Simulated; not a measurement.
NiSi: geometry relaxation

NiSi (P-6m2, 2 atoms in the cell), computed with DFT, PBE, all-electron LAPW, scalar-relativistic, no spin polarisation.

It belongs to a series of runs on one base structure; here: WC relaxed under pressure, LAPW. Figures and captions count atoms from 1; the log counts them from 0 in places.

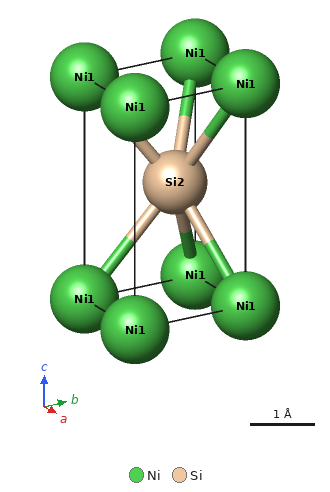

Fig. 1: The structure as given in the input (ball-and-stick view of the cell of the calculation, seen slightly off an axis; atoms are numbered from 1 in the order of the input).

**Key numbers**

```tsv
quantity	value
outcome	converged
space group (tolerance 0.01 Å)	P-6m2 (187)
electrons in bands	30
free energy	−49275.5167 eV
Fermi energy	19.695 eV
pressure	29.99 GPa
final volume	20.56 Å³
largest force (length of the vector) at the end	under 0.001 eV/Å
final cell	a = 2.585 Å, b = 2.585 Å, c = 3.554 Å, α = 90.00°, β = 90.00°, γ = 120.00°
hardware	1 thread of Intel Xeon (Sapphire Rapids), 64 GiB of memory available, shared host
wall time	85 s
peak memory	0.63 GiB
```

**Remarks**

The run has no spin polarisation, so a magnetic state may lie lower. The cell was relaxed to the target pressure of the input; what is minimised is then the enthalpy E + pV.

**Input file**
```yaml
crystal:
  lattice:
    - [2.5847921448, 0.0, 0.0]
    - [-1.2923960724, 2.2384956609, 0.0]
    - [0.0, 0.0, 3.5541502721]
  atoms:
    - { symbol: Ni, position: [0.0, 0.0, 0.0] }
    - { symbol: Si, position: [0.3333333333, 0.6666666667, 0.5] }
kpoints:
  mp_grid: { grid: [15, 15, 14] }
scf:
  occupations: { method: fermi_dirac, width: 0.1 }
hamiltonian:
  xc: pbe
  pseudopotentials: { kind: all_electron, lapw: { basis_error: 0.0005 } }
output:
  forces: true
  stress: true
  eigenvalues: true
relax:
  f_tol: 0.005
  max_steps: 12
  cell: { p_target: 30.0, stress_tol: 0.03 }
```

Launched with:
```bash
dft run input.yaml --threads 1 --pin off --max-ram 3584MiB --backend cpu --events-out ev --progress --plain --runs-dir out
```

**Output**
```
The last accepted step is kept in [file] (removed where the run ends without a failure and the disk answers)
LAPW: plane waves up to 9.601 Å⁻¹, error target 5.0e-4 eV per atom; small_component_spin mean_spin; Si in spheres of 1.033 Å, 12 of its electrons in bands, Dirac shells []; Ni in spheres of 1.218 Å, 18 of its electrons in bands, Dirac shells [] (how accurate: hamiltonian.pseudopotentials.lapw.basis_error, Limitations)
Engine: dft, x86_64-unknown-linux-gnu
Pseudopotentials: kind: all_electron
Pseudopotential: Ni, LAPW, valence charge 18, lapw/all_electron/scalar/gaussian/Ni, Koelling and Harmon's equation, gaussian nucleus
Pseudopotential: Si, LAPW, valence charge 12, lapw/all_electron/scalar/gaussian/Si, Koelling and Harmon's equation, gaussian nucleus
Functional definition: PBE
  parameter kappa = 0.804
  parameter beta = 0.06672455060314922
  exchange = pbe_x(kappa = kappa, mu = beta*pi^2/3)
  correlation = pbe_c(beta = beta)
Crystal: 2 atoms, lattice volume = 20.564 Å³
Basis set: ecut = 351.1765912827395 eV, 299 PW (Γ), exchange–correlation at level 2
Bands: 19, of which v1, the nominal top of the filled ones, is band 15 counted from 1 (14 counted from 0)
Symmetry: 12 space group operations
Space group: P-6m2 (ITA 187), of the structure as read, at distance tolerance 2.7e-5 Å
k-points: 216 of 3150 (time reversal used)
Non-local potential: Ni, projectors of the file, none
Non-local potential: Si, projectors of the file, none
Initial density: superposition of atomic densities (chi_scale 0.1, normalization cell, long waves kept (reshape's long-wave potential 0.00 eV rms))
Initial wavefunctions: plane waves of lowest kinetic energy (no species holds an atomic orbital)
Functional: x = pbe(κ = 0.804, μ = 0.2195149727645171), c = pbe(β = 0.06672455060314922)
iter 1 solved again at ethr=3.40e-3 eV; its pass at ethr=1.00e-1 eV (dr2=1.02e0 eV) is discarded
SCF iter   1: F=—  HF=-49275.927723 eV  |F-HF|=—  |Δ(HF+E_count)|=         —  Δρ=5.07e-2  dr2=1.02e0  ethr=3.40e-3  ⟨swp⟩=2.0  Hψ=28639  notcnv=0
preconditioner: auto → none  [metal: Δε(μ)=0.011 eV  Ē_g=10.577 eV  σ=0.100 eV  W_gap=0.03  n_scr=8 (ndim 8)  ℏωp=30.6 eV  f_vac=0.000  D(μ)=0.46/eV (n_scr^D=2)  sad-step TF]
SCF iter   2: F=—  HF=-49276.188527 eV  |F-HF|=—  |Δ(HF+E_count)|=   2.61e-1  Δρ=3.69e-2  dr2=2.52e-1  ethr=3.39e-3  ⟨swp⟩=2.6  Hψ=12054  notcnv=0
SCF iter   3: F=—  HF=-49275.627072 eV  |F-HF|=—  |Δ(HF+E_count)|=   5.61e-1  Δρ=1.71e-2  dr2=3.44e-2  ethr=8.39e-4  ⟨swp⟩=2.0  Hψ=11764  notcnv=0
SCF iter   4: F=—  HF=-49275.520425 eV  |F-HF|=—  |Δ(HF+E_count)|=   1.07e-1  Δρ=5.00e-3  dr2=9.44e-3  ethr=1.15e-4  ⟨swp⟩=3.0  Hψ=12503  notcnv=0
SCF iter   5: F=—  HF=-49275.518251 eV  |F-HF|=—  |Δ(HF+E_count)|=         —  Δρ=2.79e-3  dr2=3.67e-3  ethr=3.15e-5  ⟨swp⟩=2.4  Hψ=11210  notcnv=0
the basis was enlarged: its passes take 823.0 KiB over the memory plan, 1 of 1 planned eigensolver slots
iter 6 solved again at ethr=4.48e-7 eV; its pass at ethr=1.22e-5 eV (dr2=1.34e-4 eV) is discarded
SCF iter   6: F=—  HF=-49275.516961 eV  |F-HF|=—  |Δ(HF+E_count)|=   1.29e-3  Δρ=5.35e-4  dr2=1.34e-4  ethr=4.48e-7  ⟨swp⟩=2.0  Hψ=19382  notcnv=0
SCF iter   7: F=—  HF=-49275.516915 eV  |F-HF|=—  |Δ(HF+E_count)|=   4.57e-5  Δρ=1.03e-4  dr2=4.93e-6  ethr=4.45e-7  ⟨swp⟩=2.0  Hψ=11095  notcnv=0
SCF iter   8: F=—  HF=-49275.516914 eV  |F-HF|=—  |Δ(HF+E_count)|=   1.68e-6  Δρ=1.50e-5  dr2=9.48e-8  ethr=1.64e-8  ⟨swp⟩=2.0  Hψ=11103  notcnv=0
SCF iter   9: F=-49275.516914 eV  HF=-49275.516914 eV  |F-HF|=2.26e-10  |Δ(HF+E_count)|=   3.70e-8  Δρ=6.14e-7  dr2=1.27e-10  ethr=3.16e-10  ⟨swp⟩=2.2  Hψ=11142  notcnv=0
SCF 1 converged in 9 iterations: F = -49275.516914 eV  dr2 = 1.27e-10
relax step   1: F+E_penalty+E_count = -49275.51691352 eV  Δ(F+E_penalty+E_count) = +0.000e0 eV  max|allowed force component| = 4.163e-17 eV/Å  Δτ_max = 0.0000 Å  P = +29.965 GPa  Ω = 20.564 Å³  (9 SCF iters, accepted)
Crystal: 2 atoms, lattice volume = 20.563 Å³
Basis set: ecut = 351.19217547904293 eV, 299 PW (Γ), exchange–correlation at level 2
Initial density: handed on by an earlier stage of this run
Initial wavefunctions: those handed on with the density
iter 1 solved again at ethr=2.12e-11 eV; its pass at ethr=1.00e-1 eV (dr2=6.36e-9 eV) is discarded
SCF iter   1: F=—  HF=-49275.516657 eV  |F-HF|=—  |Δ(HF+E_count)|=         —  Δρ=4.11e-6  dr2=5.61e-9  ethr=2.12e-11  ⟨swp⟩=4.4  Hψ=22525  notcnv=0
preconditioner: auto → none  [metal: Δε(μ)=0.028 eV  Ē_g=10.031 eV  σ=0.100 eV  W_gap=0.07  n_scr=8 (ndim 8)  ℏωp=30.6 eV  f_vac=0.000  D(μ)=0.56/eV (n_scr^D=2)]
SCF iter   2: F=—  HF=-49275.516657 eV  |F-HF|=—  |Δ(HF+E_count)|=   2.79e-8  Δρ=1.16e-5  dr2=5.25e-8  ethr=1.87e-11  ⟨swp⟩=3.0  Hψ=12639  notcnv=0
iter 3 solved again at ethr=1.00e-12 eV; its pass at ethr=1.87e-11 eV (dr2=4.68e-11 eV) is discarded
SCF iter   3: F=-49275.516657 eV  HF=-49275.516657 eV  |F-HF|=7.28e-12  |Δ(HF+E_count)|=   3.57e-8  Δρ=5.05e-7  dr2=4.68e-11  ethr=1.00e-12  ⟨swp⟩=2.0  Hψ=20375  notcnv=0
SCF 2 converged in 3 iterations: F = -49275.516657 eV  dr2 = 4.68e-11
relax step   2: F+E_penalty+E_count = -49275.51665744 eV  Δ(F+E_penalty+E_count) = +2.561e-4 eV  max|allowed force component| = 6.476e-17 eV/Å  Δτ_max = 0.0000 Å  P = +29.986 GPa  Ω = 20.563 Å³  (3 SCF iters, accepted)
iter 1 solved again at ethr=1.00e-12 eV; its pass at ethr=1.00e-1 eV (dr2=4.76e-11 eV) is discarded
SCF iter   1: F=—  HF=-49275.516657 eV  |F-HF|=—  |Δ(HF+E_count)|=         —  Δρ=5.05e-7  dr2=4.67e-11  ethr=1.25e-12 (applied; sched 1.00e-12)  ⟨swp⟩=3.0  Hψ=19884  notcnv=0  reapply=2
SCF iter   2: F=-49275.516657 eV  HF=-49275.516657 eV  |F-HF|=1.82e-10  |Δ(HF+E_count)|=   2.66e-9  Δρ=4.04e-7  dr2=5.04e-11  ethr=1.33e-12 (applied; sched 1.00e-12)  ⟨swp⟩=2.0  Hψ=11096  notcnv=0
SCF 3 converged in 2 iterations: F = -49275.516657 eV  dr2 = 5.04e-11
relax step   3: F+E_penalty+E_count = -49275.51665744 eV  Δ(F+E_penalty+E_count) = -4.147e-10 eV  max|allowed force component| = 6.476e-17 eV/Å  Δτ_max = 0.0000 Å  P = +29.986 GPa  Ω = 20.563 Å³  stress off target by 2.14e-2 GPa  SCF on the basis re-selected at this cell (its energy is not comparable with the rows above)  (2 SCF iters)
```

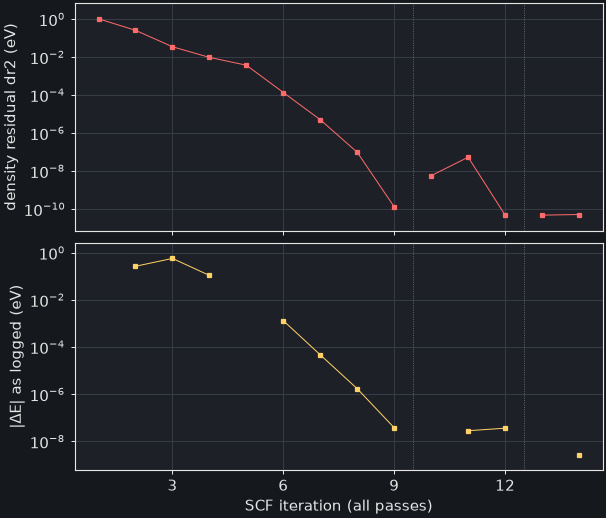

Fig. 2: Convergence of the self-consistent field: density residual dr2 and size of the energy change against the SCF iteration. The dotted lines part the SCF passes of the relaxation: geometry steps, rejected trials and re-solves on a re-selected basis. The passes take 9, 3 and 2 iterations.

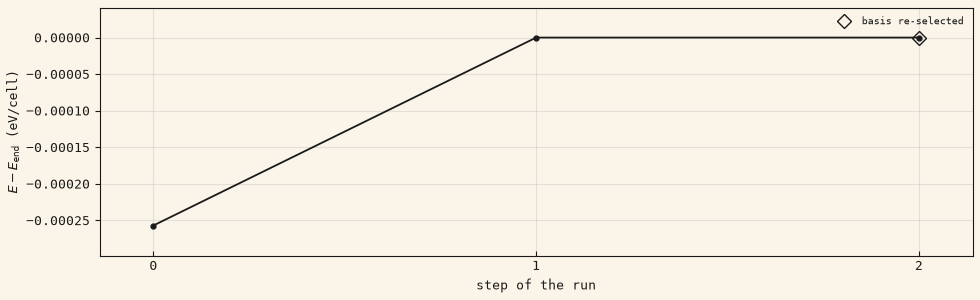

Fig. 3: Progress of the relaxation, step by step (the first geometry is step 0 here and step 1 in the log). After 1 geometry step the energy has risen by 0.3 meV per cell of the calculation. All forces vanish by symmetry, so only the cell relaxes. The pressure goes from 29.97 to 29.99 GPa. The atoms keep their places (all moves are under 0.005 Å). The lattice vectors keep their values. The space group stays P-6m2 (No. 187). A last SCF at the same geometry on a re-selected plane-wave basis shifts the energy by next to nothing (0.0 meV per cell of the calculation).

```
basis re-selected at this cell: Δ(F+E_penalty+E_count) = -4.147e-10 eV, ΔP = +0.000 GPa vs the last step (what re-selecting the basis moved, after the strain that the cell walked since its last selection, with what the two solves' SCF thresholds leave and, on support functions, any second-order correction that the steps lacked; it is no measure of the basis error at this ecutwfc). This SCF's stress stands 2.14e-2 GPa from its target on what of the cell is left free (relax.cell.stress_tol is 3.00e-2 GPa) and its largest allowed force component is 6.48e-17 eV/Å (relax.f_tol is 5.00e-3 eV/Å): within both
SCF converged after 2 iterations
Free energy (F): -49275.516657 eV
Harris-Foulkes:  -49275.516657 eV  (|F-HF|=1.82e-10)
Internal energy: -49275.498036 eV  (E = F + TS)
E sigma→0 (E₀):  -49275.507347 eV
Entropy (-TS):   -0.018622 eV (-9.311 meV/atom)
Fermi energy:    19.695449 eV
--- Per-component energies (eV) ---
  E_band       = -885.540936
  E_kinetic    = 49971.135648
  E_xc         = -2304.109646
  E_electrostatic = -96942.524037  (all electrons and nuclei)
  E_smearing   = -0.018622  (= −TS)
  E_closure    = 0.000000  (closes the sum)
  E_atoms      = -49262.612787  (free atoms, spherical and without spin; not in F)
  Σ components = -49275.516657   (vs F -49275.516657, Δ=0.00e0)
  Basis errors (estimates in eV, not in F): energy 1.6e-4 per atom: plane waves 1.4e-4 (7.4e-5 summed), levels above the bands 4.7e-42, relativity 9.4e-9, radial functions 2.2e-5, core shells 4.6e-10; eigenvalues (radial functions only) 3.6e-7; not estimated: angular momenta, meshes, grids; target (lapw.basis_error) 5.0e-4; muffin-tin radii Si 1.033 Å, Ni 1.218 Å
--- Forces (eV/Å), atoms counted from 1 ---
  atom   1  Ni    -0.00000000    -0.00000000     0.00000000
  atom   2  Si     0.00000000     0.00000000    -0.00000000
  max |Σ_I F_I| component: 3.70e-17 eV/Å
--- Stress (GPa, compression-positive) ---
       29.990044      -0.000000       0.000000
       -0.000000      29.990044       0.000000
        0.000000       0.000000      29.978629
  P = ⅓ Tr σ = 29.9862 GPa (299.862 kbar)
--- Band table (eV; the first three rows and the last of 216) ---
  k-point 0: bands = ["-115.3323", "-84.4153", "-71.3916", "-71.3916", "-71.3223", "-45.0689", "-44.6602", "-44.6602", "4.4501", "14.2506", "15.4459", "16.7624", "16.7624", "17.3666", "17.3666", "21.8938", "30.5713", "30.5713", "31.7462"]
  k-point 1: bands = ["-115.3323", "-84.4153", "-71.3916", "-71.3916", "-71.3223", "-45.0691", "-44.6602", "-44.6602", "4.5036", "13.8955", "15.5682", "16.7643", "16.7643", "17.3581", "17.3581", "22.2167", "30.6264", "30.6264", "31.7462"]
  k-point 2: bands = ["-115.3323", "-84.4153", "-71.3916", "-71.3916", "-71.3223", "-45.0694", "-44.6602", "-44.6602", "4.6616", "13.1218", "15.7396", "16.7698", "16.7698", "17.3341", "17.3341", "23.0870", "30.7747", "30.7747", "31.7597"]
  k-point 215: bands = ["-115.3302", "-84.3998", "-71.4015", "-71.4013", "-71.3207", "-45.0533", "-44.7425", "-44.7409", "13.1772", "13.2347", "14.8431", "14.8666", "16.1541", "16.7695", "19.6716", "20.7574", "21.0510", "22.1626", "22.8951"]
--- Relaxed structure (2 steps of the walk, 2 accepted, 1 SCFs on fresh bases) ---
  F+E_penalty+E_count = -49275.51665744 eV   max|allowed force component| = 6.476e-17 eV/Å   (the final SCF, on the basis selected at the relaxed cell)
  cell:  # Å, volume = 20.5631 Å³
    - [2.584743298586668, 0.0, 0.0]
    - [-1.292371649293334, 2.2384533588376407, 0.0]
    - [0.0, 0.0, 3.554048025198882]
  atoms:
    - { symbol: Ni, position: [0.0, -3.7007434155248937e-17, 0.0] }
    - { symbol: Si, position: [0.33333333333333326, 0.6666666666666665, 0.5] }
```

**Trajectory as extended XYZ (Å, eV, eV/Å), 3 frames, from step=1 to step=3**
```
2
Lattice="2.5848 0.0000 0.0000 -1.2924 2.2385 0.0000 0.0000 0.0000 3.5541" Properties=species:S:1:pos:R:3:forces:R:3 step=1 energy=-49275.51691 pressure_GPa=29.97
Ni    0.0000    0.0000    0.0000    0.0000   0.0000   0.0000
Si    0.0000    1.4923    1.7771    0.0000   0.0000   0.0000
2
Lattice="2.5847 0.0000 0.0000 -1.2924 2.2385 0.0000 0.0000 0.0000 3.5540" Properties=species:S:1:pos:R:3:forces:R:3 step=2 energy=-49275.51666 pressure_GPa=29.99
Ni    0.0000    0.0000    0.0000    0.0000   0.0000   0.0000
Si    0.0000    1.4923    1.7770    0.0000   0.0000   0.0000
2
Lattice="2.5847 0.0000 0.0000 -1.2924 2.2385 0.0000 0.0000 0.0000 3.5540" Properties=species:S:1:pos:R:3:forces:R:3 step=3 energy=-49275.51666 pressure_GPa=29.99
Ni    0.0000    0.0000    0.0000    0.0000   0.0000   0.0000
Si    0.0000    1.4923    1.7770    0.0000   0.0000   0.0000
```
